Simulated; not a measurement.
C (Im-3m, No. 229): the end point of a relaxation with DFT, revPBE, plane waves (420 eV) with PAW, scalar-relativistic; the starting structure was generated, so it need not be a known form of this composition.

```
CELL_PARAMETERS angstrom
2.38636 0.00000 0.00000
0.00000 2.38636 0.00000
0.00000 0.00000 2.38636
ATOMIC_POSITIONS crystal
C 0.00000 0.00000 0.00000
C 0.50000 0.50000 0.50000
```

What will an iDPC-like image along [210] show? Simulated as the projected potential of neutral atoms (B = 0.5 Å²) blurred by a 0.50 Å probe, the thin-sample limit of integrated differential phase contrast. The display is stretched by a gamma of 0.8; percentages refer to the linear signal. Shot noise and the speckle of an amorphous layer were added.

The columns repeat on a centred rectangular net of 1.07 × 2.39 Å (plane group c2mm). All columns are alike (C). The shortest distance between visible columns is 1.07 Å in projection. Along the beam the structure repeats every 5.34 Å (by the cell; the image doesn't show it).

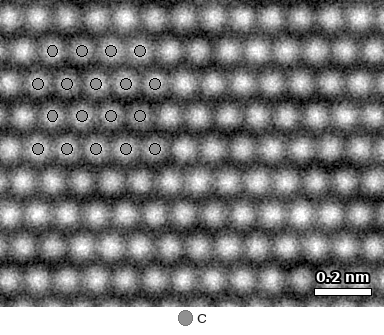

The simulated image, with the columns of the model marked in one corner.

The revPBE relaxation behind this took 2.7 s (wall time) on 2 threads (processor not recorded). The program was a development build.
